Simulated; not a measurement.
## Ge: geometry relaxation (part 2 of 2)

Continued. System: Ge (P6₃/mmc, 8 atoms in the cell). Method: DFT, LDA, plane waves, PAW, no spin polarisation; cutoff 420 eV, 6×6×2 k-mesh, Fermi–Dirac smearing of 0.02 eV. The structure was built on a prototype by a generator. The geometry comes from this level: PBE.

Geometry of the input (Å; fractional positions):
```
4.0651  0.0000  0.0000
-2.0325  3.5204  0.0000
0.0000  0.0000  13.3425
Ge 0.0000  0.0000  0.0006
Ge 0.3333  0.6667  0.2496
Ge 0.0000  0.0000  0.5006
Ge 0.6667  0.3333  0.7496
Ge 0.0000  0.0000  0.1869
Ge 0.3333  0.6667  0.4379
Ge 0.0000  0.0000  0.6869
Ge 0.6667  0.3333  0.9379
```

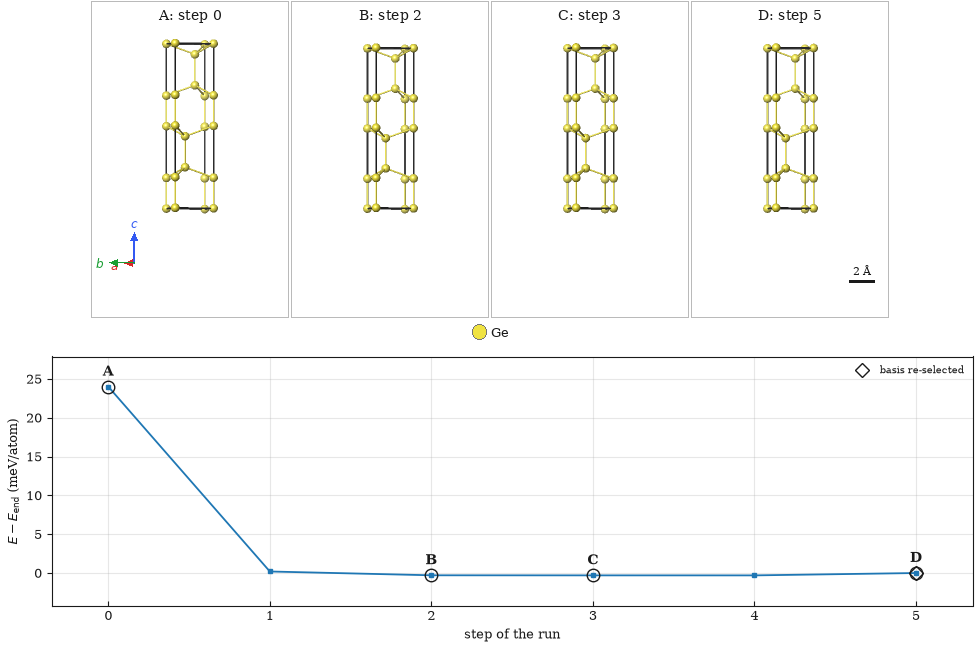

**Figure 1.** Frames of the relaxation (ball-and-stick view of the cell of the calculation, seen at an oblique angle) above the curves, on which the letters mark them (the first geometry is step 0 here and step 1 in the log).

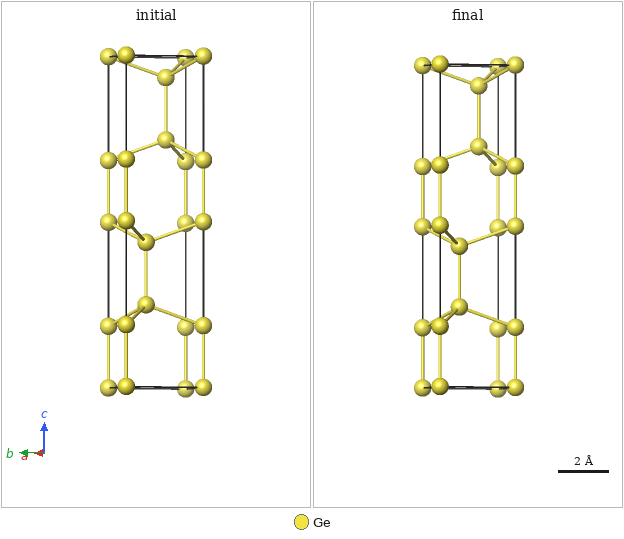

**Figure 2.** Before (left) and after (right) the relaxation, at one scale (ball-and-stick view of the cell of the calculation, seen at an oblique angle). No atom moves by more than 0.005 Å relative to the cell. The drawn cell changes as follows: a = b 4.065 → 3.973 Å (−2.3 %), c 13.343 → 12.986 Å (−2.7 %); the volume changes by −7.0 %. Among the contacts that change: Ge2–Ge6 2.512 → 2.449 Å, Ge1–Ge5 2.486 → 2.425 Å. The space group stays P6_3/mmc (No. 194). After 4 geometry steps the energy has fallen by 24.3 meV per atom. Largest force component: 0.047 eV/Å at the start, 0.00032 eV/Å at the end. The pressure goes from −4.33 to 0.01 GPa. A last SCF at the same geometry on a re-selected plane-wave basis shifts the energy by +0.3 meV per atom. (Atoms are counted from 1 in the order of the input.)

```
basis re-selected at this cell: Δ(F+E_penalty+E_count) = +2.434e-3 eV, ΔP = +0.008 GPa vs the last step (what re-selecting the basis moved, of the pressure what is left beyond the Pulay correction that the steps carried, after the strain that the cell walked since its last selection, with what the two solves' SCF thresholds leave and, on support functions, any second-order correction that the steps lacked; it is no measure of the basis error at this ecutwfc). The dense FFT grid was sized anew with the basis: this SCF ran on 27×27×90 points, the steps before it on 30×30×90, so part of this shift can come from that change (see relax.cell in the input reference). This SCF's stress stands 1.39e-2 GPa from its target on what of the cell is left free (relax.cell.stress_tol is 5.00e-2 GPa) and its largest allowed force component is 3.19e-4 eV/Å (relax.f_tol is 5.00e-3 eV/Å): within both
SCF converged after 6 iterations
Free energy (F): -33725.609181 eV
Harris-Foulkes:  -33725.609181 eV  (|F-HF|=2.91e-11)
Internal energy: -33725.607667 eV  (E = F + TS)
E sigma→0 (E₀):  -33725.608424 eV
Entropy (-TS):   -0.001514 eV (-0.189 meV/atom)
Fermi energy:    8.586322 eV
--- Per-component energies (eV) ---
  E_band       = -1213.341943
  E_kinetic    = 898.582482
  E_local      = -19706.533684  (includes V_loc(G=0)·N_el)
  E_nonlocal   = 3374.307131
  E_hartree    = 8640.983100
  E_xc         = -603.446036
  E_vxc        = -523.400933  (∫ρ·V_xc dr)
  E_paw        = -15531.689156  (= ΣΔE_a)
  E_vpaw       = -2538.265500  (= ΣTr[D̂ρ^β])
  E_aug_tail   = 0.002383  (compensation charges beyond the density's cutoff)
  E_ewald      = -10813.080496
  E_core_change = 15.266610  (= ΣΔE_core)
  E_smearing   = -0.001514  (= −TS)
  E_closure    = 0.000000  (closes the sum)
  Σ components = -33725.609181   (vs F -33725.609181, Δ=0.00e0)
--- Forces (eV/Å), atoms counted from 1 ---
  atom   1  Ge     0.00000000    -0.00000000     0.00031863
  atom   2  Ge    -0.00000000    -0.00000000     0.00018758
  atom   3  Ge    -0.00000000    -0.00000000     0.00031863
  atom   4  Ge    -0.00000000     0.00000000     0.00018758
  atom   5  Ge    -0.00000000     0.00000000    -0.00031863
  atom   6  Ge     0.00000000    -0.00000000    -0.00018758
  atom   7  Ge     0.00000000     0.00000000    -0.00031863
  atom   8  Ge    -0.00000000     0.00000000    -0.00018758
  max |Σ_I F_I| component: 1.02e-16 eV/Å
--- Stress (GPa, compression-positive) ---
        0.009038       0.000000       0.000000
        0.000000       0.009038       0.000000
        0.000000       0.000000       0.013883
  P = ⅓ Tr σ = 0.0107 GPa (0.107 kbar)
--- Relaxed structure (5 steps of the walk, 5 accepted, 1 SCFs on fresh bases) ---
  F+E_penalty+E_count = -33725.60918116 eV   max|allowed force component| = 3.186e-4 eV/Å   (the final SCF, on the basis selected at the relaxed cell)
  cell:  # Å, volume = 177.4939 Å³
    - [3.972703698527213, -2.8211770013993104e-11, 0.0]
    - [-1.9863518492391745, 3.4404623246470685, 0.0]
    - [0.0, 0.0, 12.986150806385183]
  atoms:
    - { symbol: Ge, position: [3.565484450824188e-34, 2.0970992360804973e-34, 0.00037481697545827425] }
    - { symbol: Ge, position: [0.3333333333333333, 0.6666666666666669, 0.24947485141179654] }
    - { symbol: Ge, position: [-5.328072931478239e-34, -1.0029605042421197e-34, 0.5003748169754583] }
    - { symbol: Ge, position: [0.6666666666666666, 0.33333333333333337, 0.7494748514117965] }
    - { symbol: Ge, position: [-2.169566474622199e-34, -1.0029605042162198e-34, 0.1871251830245417] }
    - { symbol: Ge, position: [0.3333333333333333, 0.6666666666666669, 0.4380251485882034] }
    - { symbol: Ge, position: [4.406369442892903e-34, 1.0941387318889636e-34, 0.6871251830245418] }
    - { symbol: Ge, position: [0.6666666666666666, 0.33333333333333337, 0.9380251485882035] }
```

**Trajectory as extended XYZ (Å, eV, eV/Å), 6 frames, from step=1 to step=6**
```
8
Lattice="4.0651 0.0000 0.0000 -2.0325 3.5204 0.0000 0.0000 0.0000 13.3425" Properties=species:S:1:pos:R:3:forces:R:3 step=1 energy=-33725.41721 pressure_GPa=-4.33
Ge    0.0000    0.0000    0.0080    0.0000   0.0000  -0.0475
Ge    0.0000    2.3470    3.3304    0.0000   0.0000  -0.0437
Ge    0.0000    0.0000    6.6793    0.0000   0.0000  -0.0475
Ge    2.0325    1.1735   10.0017    0.0000   0.0000  -0.0437
Ge    0.0000    0.0000    2.4937    0.0000   0.0000   0.0475
Ge    0.0000    2.3470    5.8426    0.0000   0.0000   0.0437
Ge    0.0000    0.0000    9.1649    0.0000   0.0000   0.0475
Ge    2.0325    1.1735   12.5138    0.0000   0.0000   0.0437
8
Lattice="3.9923 0.0000 0.0000 -1.9961 3.4574 0.0000 0.0000 0.0000 12.9404" Properties=species:S:1:pos:R:3:forces:R:3 step=2 energy=-33725.60760 pressure_GPa=-0.37
Ge    0.0000    0.0000   -0.0028    0.0000   0.0000   0.0405
Ge    0.0000    2.3049    3.2227    0.0000   0.0000   0.0106
Ge    0.0000    0.0000    6.4674    0.0000   0.0000   0.0405
Ge    1.9961    1.1525    9.6929    0.0000   0.0000   0.0106
Ge    0.0000    0.0000    2.4292    0.0000   0.0000  -0.0405
Ge    0.0000    2.3049    5.6739    0.0000   0.0000  -0.0106
Ge    0.0000    0.0000    8.8994    0.0000   0.0000  -0.0405
Ge    1.9961    1.1525   12.1441    0.0000   0.0000  -0.0106
8
Lattice="3.9735 0.0000 0.0000 -1.9868 3.4412 0.0000 0.0000 0.0000 12.9771" Properties=species:S:1:pos:R:3:forces:R:3 step=3 energy=-33725.61152 pressure_GPa=0.01
Ge    0.0000    0.0000    0.0038    0.0000   0.0000   0.0133
Ge    0.0000    2.2941    3.2359    0.0000   0.0000   0.0208
Ge    0.0000    0.0000    6.4924    0.0000   0.0000   0.0133
Ge    1.9868    1.1471    9.7244    0.0000   0.0000   0.0208
Ge    0.0000    0.0000    2.4294    0.0000   0.0000  -0.0133
Ge    0.0000    2.2941    5.6859    0.0000   0.0000  -0.0208
Ge    0.0000    0.0000    8.9180    0.0000   0.0000  -0.0133
Ge    1.9868    1.1471   12.1745    0.0000   0.0000  -0.0208
8
Lattice="3.9713 0.0000 0.0000 -1.9857 3.4393 0.0000 0.0000 0.0000 12.9902" Properties=species:S:1:pos:R:3:forces:R:3 step=4 energy=-33725.61160 pressure_GPa=0.03
Ge    0.0000    0.0000    0.0053    0.0000   0.0000  -0.0037
Ge    0.0000    2.2928    3.2415    0.0000   0.0000  -0.0081
Ge    0.0000    0.0000    6.5004    0.0000   0.0000  -0.0037
Ge    1.9857    1.1464    9.7366    0.0000   0.0000  -0.0081
Ge    0.0000    0.0000    2.4303    0.0000   0.0000   0.0037
Ge    0.0000    2.2928    5.6893    0.0000   0.0000   0.0081
Ge    0.0000    0.0000    8.9254    0.0000   0.0000   0.0037
Ge    1.9857    1.1464   12.1844    0.0000   0.0000   0.0081
8
Lattice="3.9727 0.0000 0.0000 -1.9864 3.4405 0.0000 0.0000 0.0000 12.9862" Properties=species:S:1:pos:R:3:forces:R:3 step=5 energy=-33725.61162 pressure_GPa=0.00
Ge    0.0000    0.0000    0.0049    0.0000   0.0000   0.0003
Ge    0.0000    2.2936    3.2397    0.0000   0.0000   0.0002
Ge    0.0000    0.0000    6.4979    0.0000   0.0000   0.0003
Ge    1.9864    1.1468    9.7328    0.0000   0.0000   0.0002
Ge    0.0000    0.0000    2.4300    0.0000   0.0000  -0.0003
Ge    0.0000    2.2936    5.6883    0.0000   0.0000  -0.0002
Ge    0.0000    0.0000    8.9231    0.0000   0.0000  -0.0003
Ge    1.9864    1.1468   12.1813    0.0000   0.0000  -0.0002
8
Lattice="3.9727 0.0000 0.0000 -1.9864 3.4405 0.0000 0.0000 0.0000 12.9862" Properties=species:S:1:pos:R:3:forces:R:3 step=6 energy=-33725.60918 pressure_GPa=0.01
Ge    0.0000    0.0000    0.0049    0.0000   0.0000   0.0003
Ge    0.0000    2.2936    3.2397    0.0000   0.0000   0.0002
Ge    0.0000    0.0000    6.4979    0.0000   0.0000   0.0003
Ge    1.9864    1.1468    9.7328    0.0000   0.0000   0.0002
Ge    0.0000    0.0000    2.4300    0.0000   0.0000  -0.0003
Ge    0.0000    2.2936    5.6883    0.0000   0.0000  -0.0002
Ge    0.0000    0.0000    8.9231    0.0000   0.0000  -0.0003
Ge    1.9864    1.1468   12.1813    0.0000   0.0000  -0.0002
```

**Summary**

```tsv
quantity	value
outcome	converged
space group (tolerance 0.01 Å)	P6₃/mmc (194)
electrons treated	112
free energy	−33725.6092 eV
Fermi energy	8.586 eV
pressure	0.01 GPa
final volume	177.49 Å³
largest force (length of the vector) at the end	under 0.001 eV/Å
final cell	a = 3.973 Å, b = 3.973 Å, c = 12.986 Å, α = 90.00°, β = 90.00°, γ = 120.00°
wall time	6.9 s (CPU time 25 s)
peak memory	0.68 GiB
```

Hardware: 4 threads of Intel Xeon Platinum 8581C (Emerald Rapids). The host was shared with other jobs. The program was a development build.
